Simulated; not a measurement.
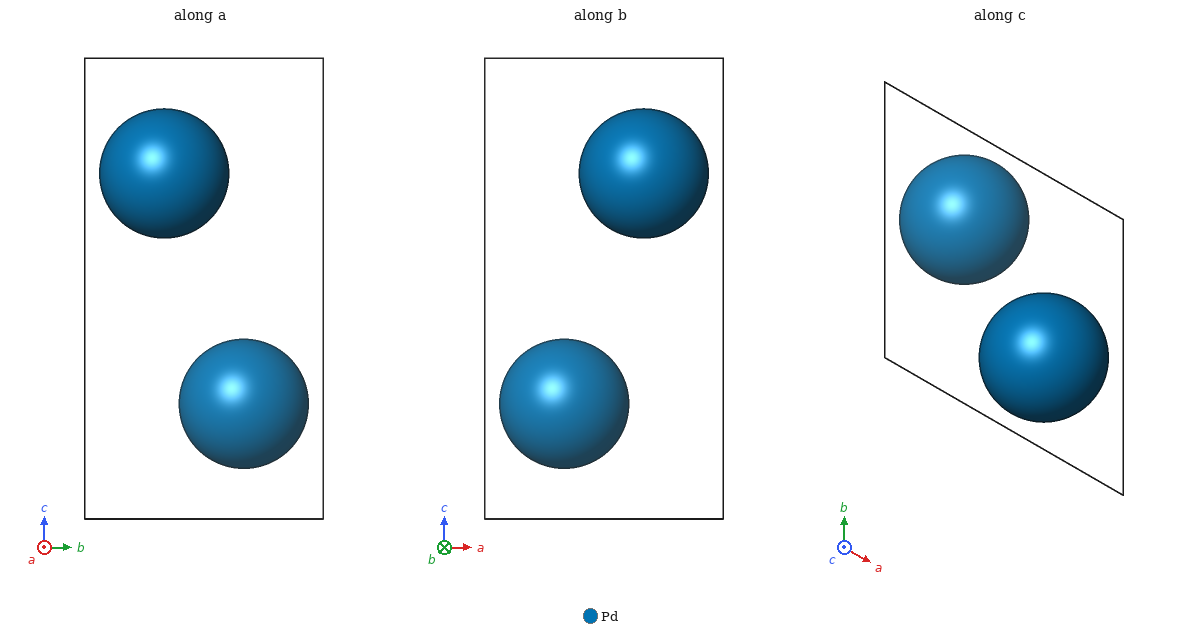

The crystal in a spheres-only representation, seen along the a axis, along the b axis and along the c axis. The parallelepiped is the conventional unit cell.

Lattice parameters: a = 2.755 Å, b = 2.755 Å, c = 4.605 Å, α = 90.00°, β = 90.00°, γ = 120.00°.

> Express the structure as a table of Wyckoff sites.

Space group P6_3/mmc (No. 194).
```json
{"atom": "Pd", "site": "2c", "x": "0.3333", "y": "0.6667", "z": "0.2500"}
```

The starting point was a structure type filled with this element by a generator (whether the element takes this form wasn't checked). Earlier steps of the study may have refined or changed the cell and positions. A calculation with the program used it as input.

At this level of theory the cell isn't at rest (compressed, at 14 GPa), so its distances can differ from those at equilibrium, the more so the softer the solid.

Run time: the BLYP equation of state behind this (2 atoms in its input) took 2.6 s of wall time on 2 threads of Arm Neoverse V1. The host was shared, so the time is rough. The program was a development build.
